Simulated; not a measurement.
# GaP: band-structure calculation

GaP (2 atoms in the cell), computed with DFT, r2SCAN, plane waves, PAW, no spin polarisation.

The structure was built on a prototype by a generator. The geometry comes from this level: r2SCAN (a point of a series of strains). It belongs to a series of runs on one base structure; here: uniaxial_x strain -3.0%.

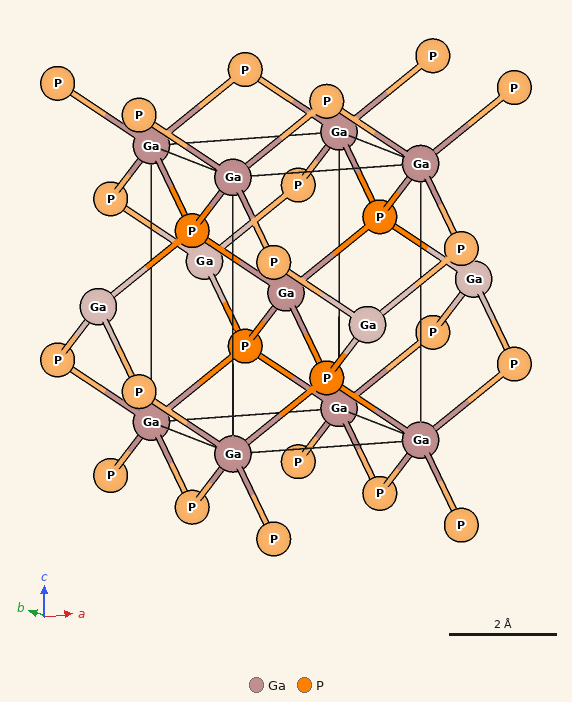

Fig. 1: The structure (ball-and-stick view of the cell 2 times as large as that of the calculation, set on its symmetry axes, seen slightly off an axis; neighbours outside the cell are drawn fainter). Near neighbours in the crystal (not all of them lie inside the picture): Ga has 4 P at 2.34 Å; P has 4 Ga at 2.34 Å.

## Key numbers

| quantity | value |
| --- | --- |
| outcome | converged |
| space group (tolerance 0.01 Å) | I-4m2 (119) |
| electrons treated | 18 |
| free energy | −4550.4661 eV |
| Fermi energy | 7.409 eV |
| gap on the k-point mesh | 1.53 eV |
| pressure | 2.87 GPa |
| largest force (length of the vector) | under 0.001 eV/Å |
| hardware | 4 threads of Intel Xeon @ 2.70GHz, 189 GiB of memory available, shared host |
| wall time | 3.1 s (CPU time 9.9 s) |
| peak memory | 0.51 GiB |

## Input
```yaml
crystal:
  lattice:
    - [0.0, 2.7253992947, 2.7253992947]
    - [2.6436373158, 0.0, 2.7253992947]
    - [2.6436373158, 2.7253992947, 0.0]
  atoms:
    - { symbol: Ga, position: [0.0, 0.0, 0.0] }
    - { symbol: P, position: [0.25, 0.25, 0.25] }
kpoints:
  mp_grid: { grid: [8, 8, 8] }
  band_path:
    path:
      - [0.0, 0.0, 0.0]
      - [-0.5, -0.5, 0.0]
      - [-0.375, -0.375, 0.25]
      - [-0.375, 0.0, 0.375]
      - [0.0, 0.0, 0.5]
      - [-0.5, -0.25, 0.25]
      - [0.0, 0.421875, 0.421875]
    npoints: 1
hamiltonian:
  xc: r2scan
scf:
  occupations: { method: fixed }
  n_extra_bands: 4
output:
  forces: true
  stress: true
  eigenvalues: true
  write_density: true
  write_potential: true
  elf: true
  volumetric_format: npy
```

Run as:
```bash
dft run input.yaml --threads 4 --pin off --max-ram 4608MiB --backend cpu --events-out ev --progress --plain --runs-dir out
```

## Output
```
scf.n_extra_bands = 4 over 9 filled bands (N_el = 18.0): the run solves 13 bands
Engine: dft, x86_64-unknown-linux-gnu
Pseudopotentials: kind: paw
Pseudopotential: Ga, paw, valence charge 13, recommended cutoff 500 eV (meta_gga), Ga.paw
Pseudopotential: P, paw, valence charge 5, recommended cutoff 500 eV (meta_gga), P.paw
Functional definition: r2SCAN
  parameter k0 = 0.174
  parameter k1 = 0.065
  parameter a1 = 4.9479
  exchange = r2scan_x(k0 = k0, k1 = k1, a1 = a1)
  correlation = r2scan_c
Crystal: 2 atoms, lattice volume = 39.273 Å³
Basis set: ecut = 500 eV, 957 PW (Γ), exchange–correlation on 120×120×120 points (64 copies of the dense FFT grid, shifted against one another)
Bands: 13, of which v1, the nominal top of the filled ones, is band 9 counted from 1 (8 counted from 0)
Symmetry: 8 space group operations
Space group: I-4m2 (ITA 119), of the structure as read, at distance tolerance 3.4e-5 Å
k-points: 59 of 512 (time reversal used)
Non-local potential: Ga, projectors of the file, l = 0: 2, l = 1: 2, l = 2: 3, l = 3: 1
Non-local potential: P, projectors of the file, l = 0: 2, l = 1: 2, l = 2: 2
PAW form: soft (Blöchl's): semilocal exchange-correlation on the pseudo side does not see the compensation charge
PAW frozen core: Ga, regenerated for the run's functional (the file was generated under x = pbe(κ = 0.804, μ = 0.2195149727645171), c = pbe(β = 0.06672455060314922))
PAW frozen core: P, regenerated for the run's functional (the file was generated under x = pbe(κ = 0.804, μ = 0.2195149727645171), c = pbe(β = 0.06672455060314922))
PAW one-centre angular grid: Ga, 590 points (default); XC on 160 Gauss nodes
PAW one-centre angular grid: P, 302 points (default); XC on 160 Gauss nodes
Initial density: superposition of atomic densities (neutral atoms: chi_scale 0, normalization atom), corrected by the library's trained network
Initial wavefunctions: pseudopotential atomic-orbital guess
Functional: x = r2scan, c = r2scan; τ floored in thin density (d = 2e-4 eV/Å³)
SCF iter   1: F=—  HF=-4550.455178 eV  |F-HF|=—  |Δ(HF+E_count)|=         —  Δρ=8.77e-3  dr2=1.80e-2  dr2_τ=8.34e-3  ethr=1.77e-3  ⟨swp⟩=5.0  Hψ=4108  notcnv=0  defer=113
preconditioner: auto → none  [insulator: Δε(μ)=1.465 eV  Ē_g=16.539 eV  n_scr=14 (ndim 8)  ℏωp=25.1 eV  f_vac=0.009  ε∞_Penn≈3.3]
SCF iter   2: F=—  HF=-4550.467432 eV  |F-HF|=—  |Δ(HF+E_count)|=   1.23e-2  Δρ=2.40e-3  dr2=3.08e-3  dr2_τ=9.87e-5  ethr=1.00e-4  ⟨swp⟩=2.9  Hψ=1968  notcnv=0  defer=116
SCF iter   3: F=—  HF=-4550.465850 eV  |F-HF|=—  |Δ(HF+E_count)|=   1.58e-3  Δρ=1.71e-3  dr2=4.89e-4  dr2_τ=7.40e-6  ethr=1.71e-5  ⟨swp⟩=2.5  Hψ=1447  notcnv=0  defer=118
SCF iter   4: F=—  HF=-4550.466087 eV  |F-HF|=—  |Δ(HF+E_count)|=   2.37e-4  Δρ=2.71e-4  dr2=4.83e-5  dr2_τ=5.68e-7  ethr=2.71e-6  ⟨swp⟩=2.8  Hψ=1375  notcnv=0  defer=117
SCF iter   5: F=—  HF=-4550.466075 eV  |F-HF|=—  |Δ(HF+E_count)|=   1.16e-5  Δρ=9.70e-5  dr2=3.44e-6  dr2_τ=3.62e-8  ethr=2.68e-7  ⟨swp⟩=2.2  Hψ=960  notcnv=0  defer=102
SCF iter   6: F=-4550.466074 eV  HF=-4550.466074 eV  |F-HF|=7.56e-8  |Δ(HF+E_count)|=   8.04e-7  Δρ=1.04e-5  dr2=4.49e-8  dr2_τ=3.88e-9  ethr=5.56e-10  ⟨swp⟩=12.2  Hψ=7343  notcnv=0
SCF 1 converged in 6 iterations: F = -4550.466074 eV  dr2 = 4.49e-8
  greatest PAW one-centre occupation: 0.993 electrons in one spin orbital (limit 2), on the Ga atom at site 0 (counted from 0), in its partial waves of l = 2
```

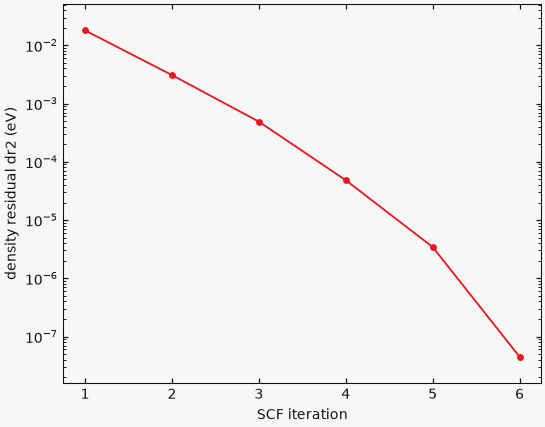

Fig. 2: Convergence of the self-consistent field: density residual dr2 against the SCF iteration. The residual falls at every step.

```
NSCF: frozen V_eff on 7 k-points
SCF converged after 6 iterations
Free energy (F): -4550.466074 eV
Harris-Foulkes:  -4550.466074 eV  (|F-HF|=7.56e-8)
Internal energy: -4550.466074 eV  (E = F + TS)
E sigma→0 (E₀):  -4550.466074 eV
Fermi energy:    7.408835 eV
--- Per-component energies (eV) ---
  E_band       = -61.930723
  E_kinetic    = 186.482546
  E_local      = -2182.086882  (includes V_loc(G=0)·N_el)
  E_nonlocal   = 460.429579
  E_hartree    = 1012.635077
  E_xc         = -121.514150
  E_vxc        = -125.565887  (∫ρ·V_xc dr)
  E_paw        = -2579.572846  (= ΣΔE_a)
  E_vpaw       = -432.509581  (= ΣTr[D̂ρ^β])
  E_aug_tail   = -0.000046  (compensation charges beyond the density's cutoff)
  E_vtau       = 6.043071  (kinetic-family band-sum trace: ∫τ·v_τ [+ j·A + Jᵃ·Aᵃ] dr)
  E_ewald      = -1326.095441
  E_core_change = -0.743912  (= ΣΔE_core)
  E_smearing   = -0.000000  (= −TS)
  E_closure    = 0.000000  (closes the sum)
  Σ components = -4550.466074   (vs F -4550.466074, Δ=0.00e0)
--- Forces (eV/Å), atoms counted from 1 ---
  atom   1  Ga     0.00000000     0.00000000     0.00000000
  atom   2  P      0.00000000     0.00000000    -0.00000000
  max |Σ_I F_I| component: 5.55e-17 eV/Å
--- Stress (GPa, compression-positive) ---
        4.445925       0.000000       0.000000
        0.000000       2.079806       0.000000
        0.000000       0.000000       2.079806
  P = ⅓ Tr σ = 2.8685 GPa (28.685 kbar)
--- Band table (eV; the first three rows and the last of 59) ---
  k-point 0: bands = ["-7.7529", "-7.7529", "-7.7438", "-7.6300", "-7.6251", "-5.9723", "7.2326", "7.2326", "7.4088", "9.9197", "11.4122", "11.4844", "11.4844"]
  k-point 1: bands = ["-7.7696", "-7.7472", "-7.7409", "-7.6302", "-7.6248", "-5.7494", "5.6527", "6.9678", "7.1166", "10.3503", "11.8060", "11.8551", "12.2591"]
  k-point 2: bands = ["-7.8092", "-7.7352", "-7.7294", "-7.6296", "-7.6223", "-5.1216", "3.2506", "6.4690", "6.6710", "9.9346", "12.3295", "12.4220", "14.3609"]
  k-point 58: bands = ["-7.8749", "-7.7013", "-7.6795", "-7.6404", "-7.6217", "-2.6585", "0.3680", "3.4335", "3.5895", "12.5412", "12.9591", "14.0922", "14.2932"]
```

## File bands.tsv
```
# k_distance	band_0	band_1	band_2	band_3	band_4	band_5	band_6	band_7	band_8	band_9	band_10	band_11	band_12
# fermi_ev = 7.408835
# lock_threshold_ev = 1e-6
# [0, 0, 0] at k_distance = 0.000000
# [-0.5, -0.5, 0] at k_distance = 1.152709
# [-0.375, -0.375, 0.25] at k_distance = 1.566604
# [-0.375, 0, 0.375] at k_distance = 2.287119
# [0, 0, 0.5] at k_distance = 2.996691
# [-0.5, -0.25, 0.25] at k_distance = 3.811780
# [0, 0.421875, 0.421875] at k_distance = 5.034731
# levels_relative_to = fermi_ev
# free_energy_ev = -4550.466074
# largest_residual_norms_ev = 9.476e-4 1.518e-3 3.248e-4 1.526e-3 1.896e-3 9.890e-4 1.353e-3 1.646e-3 1.385e-3 2.462e-3 1.896e-3 1.699e-3 2.020e-3
0.000000	-15.161725	-15.161725	-15.152613	-15.038790	-15.033981	-13.381151	-0.176233	-0.176233	0.000000	2.510826	4.003361	4.075611	4.075611
1.152709	-15.303726	-15.082347	-15.079092	-15.076003	-15.012866	-10.187654	-7.297237	-2.965958	-2.940751	1.808241	2.051695	11.312174	11.416532
1.566604	-15.286970	-15.103648	-15.091106	-15.056697	-15.023658	-10.196008	-7.044986	-4.365820	-2.489212	2.420855	5.245746	8.596012	8.876504
2.287119	-15.286970	-15.103648	-15.091106	-15.056697	-15.023658	-10.196008	-7.044986	-4.365820	-2.489212	2.420855	5.245746	8.596012	8.876504
2.996691	-15.264770	-15.131705	-15.125938	-15.032956	-15.022617	-11.112776	-7.148650	-1.467108	-1.202124	2.001560	4.786289	5.059907	8.790008
3.811780	-15.283692	-15.110104	-15.088343	-15.049195	-15.030560	-10.067341	-7.040854	-3.975343	-3.819340	5.132379	5.550302	6.683329	6.884338
5.034731	-15.298504	-15.086936	-15.086936	-15.082381	-15.007016	-10.467123	-6.531169	-3.064610	-3.064610	1.484729	2.147069	10.431565	10.431565
```

## File rho_z.tsv
```
# z_ang	rho[e/angstrom^3]
# format = dft-planar-average/11
# lattice	0.000000000	2.725399295	2.725399295
# lattice	2.643637316	0.000000000	2.725399295
# lattice	2.643637316	2.725399295	0.000000000
# sites	2
# site	31	0.000000000	0.000000000	0.000000000
# site	15	1.321818658	1.362699647	1.362699647
0.000000	1.537598e0
0.126564	1.434035e0
0.253128	1.145437e0
0.379692	8.355170e-1
0.506256	6.090450e-1
0.632820	4.752357e-1
0.759384	3.993979e-1
0.885949	3.506681e-1
1.012513	3.144381e-1
1.139077	2.862650e-1
1.265641	2.646405e-1
1.392205	2.473927e-1
1.518769	2.313046e-1
1.645333	2.137341e-1
1.771897	1.939172e-1
1.898461	1.730972e-1
2.025025	1.535116e-1
2.151589	1.370632e-1
2.278153	1.248944e-1
2.404718	1.174960e-1
2.531282	1.152765e-1
2.657846	1.192448e-1
2.784410	1.312135e-1
2.910974	1.545473e-1
3.037538	1.967806e-1
3.164102	2.757029e-1
3.290666	4.247925e-1
3.417230	6.802901e-1
3.543794	1.032736e0
3.670358	1.374694e0
```

## File v_z.tsv
```
# z_ang	v_es[eV]	v_tot[eV]
# format = dft-planar-average/11
# xc	r2scan
# density_cutoff_ev	2000
# datasets	Ga=:simpson_from_first_knot:soft:shift=0	P=:simpson_from_first_knot:soft:shift=0
# lattice	0.000000000	2.725399295	2.725399295
# lattice	2.643637316	0.000000000	2.725399295
# lattice	2.643637316	2.725399295	0.000000000
# sites	2
# site	31	0.000000000	0.000000000	0.000000000
# site	15	1.321818658	1.362699647	1.362699647
0.000000	1.493912e0	-1.051443e1
0.126564	4.638621e-1	-1.189711e1
0.253128	-7.010538e-1	-1.324552e1
0.379692	-1.842554e0	-1.446064e1
0.506256	-2.770670e0	-1.534404e1
0.632820	-3.324801e0	-1.578522e1
0.759384	-3.408760e0	-1.573324e1
0.885949	-3.005656e0	-1.506693e1
1.012513	-2.181613e0	-1.384172e1
1.139077	-1.052190e0	-1.226263e1
1.265641	2.948339e-1	-1.044301e1
1.392205	1.847995e0	-8.407718e0
1.518769	3.569855e0	-6.216427e0
1.645333	5.316979e0	-4.041380e0
1.771897	6.899875e0	-2.040849e0
1.898461	8.152428e0	-3.386780e-1
2.025025	9.005074e0	8.907545e-1
2.151589	9.501147e0	1.654095e0
2.278153	9.725573e0	2.101753e0
2.404718	9.712306e0	2.203792e0
2.531282	9.463408e0	1.975431e0
2.657846	8.945611e0	1.467640e0
2.784410	8.157017e0	5.762671e-1
2.910974	7.203827e0	-6.857430e-1
3.037538	6.226240e0	-2.165370e0
3.164102	5.315400e0	-3.738315e0
3.290666	4.495831e0	-5.274899e0
3.417230	3.750335e0	-6.686993e0
3.543794	3.049299e0	-7.964066e0
3.670358	2.333834e0	-9.193842e0
```

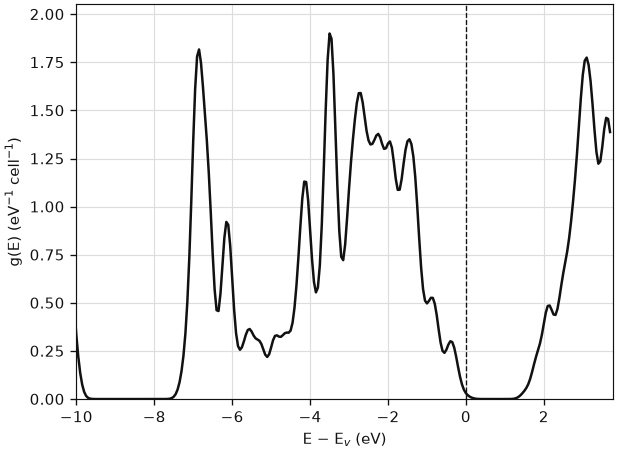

Fig. 3: Density of states (the curve is built from the levels of the k mesh with Gaussians 0.3 eV wide, which also blur the band edges), with energies from the valence-band top. There is a gap of 1.53 eV on the k-point mesh. Small ripples come from the finite k-point mesh.

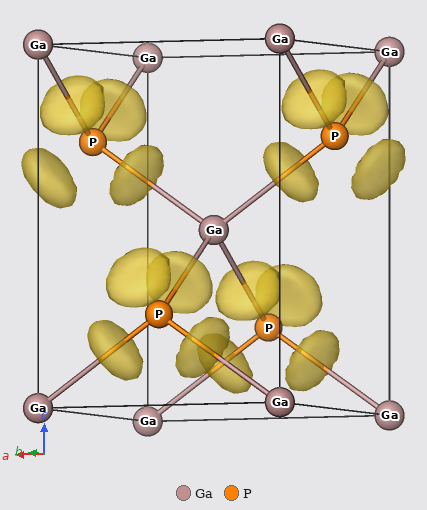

Fig. 4: Isosurface of the electron localisation function at 0.85 (yellow), seen at an oblique angle. Core shells and regions of very low density are left out. Sticks mark near contacts. The outline is the cell set on symmetry axes. The ELF exceeds this value in eight lobes of the valence shell of P pointing towards Ga, counted in one cell of 4 atoms. Profiles from the grid: Ga–P (2.34 Å): the ELF is about 0.80 at the midpoint. In a PAW calculation such maps are meaningful between the atoms, not at the nuclei.

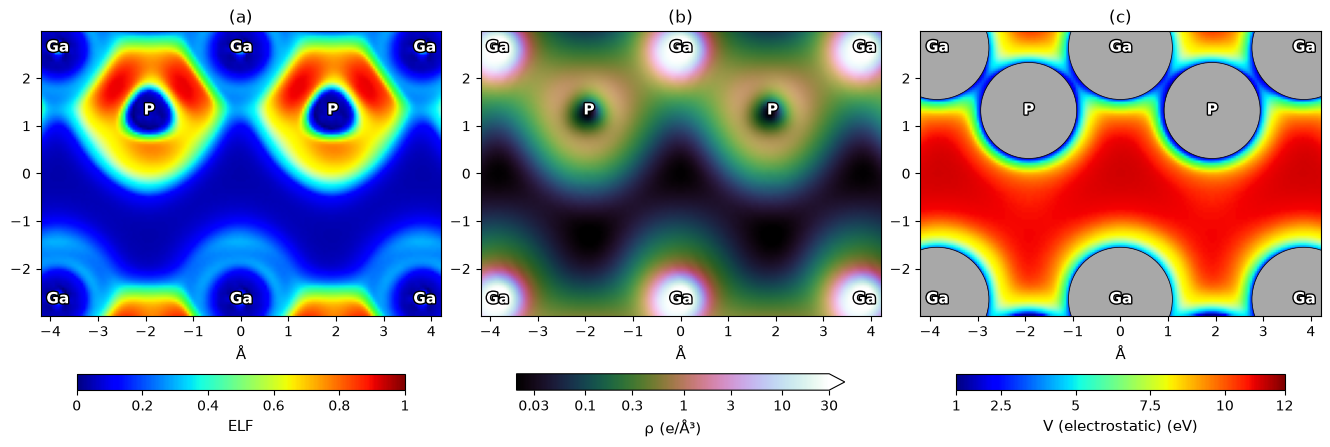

Fig. 5: (a) electron localisation function; (b) valence charge density (pseudo); (c) electrostatic potential (local pseudopotential plus Hartree) felt by an electron on the (100) plane of the conventional cell. Grey discs, where drawn, cover atomic cores. The section cuts through Ga and P sites. Ga–P (2.34 Å): ρ at the midpoint is about 0.58 e/Å³; the ELF is about 0.80 at the midpoint. Away from the nuclei the density in this plane falls to 0.02 e/Å³ at its lowest. Outside the cores the potential energy rises away from the atoms and is highest about 2.3 Å from the nearest atoms; outside the discs it spans about 10 eV, and its zero is arbitrary.
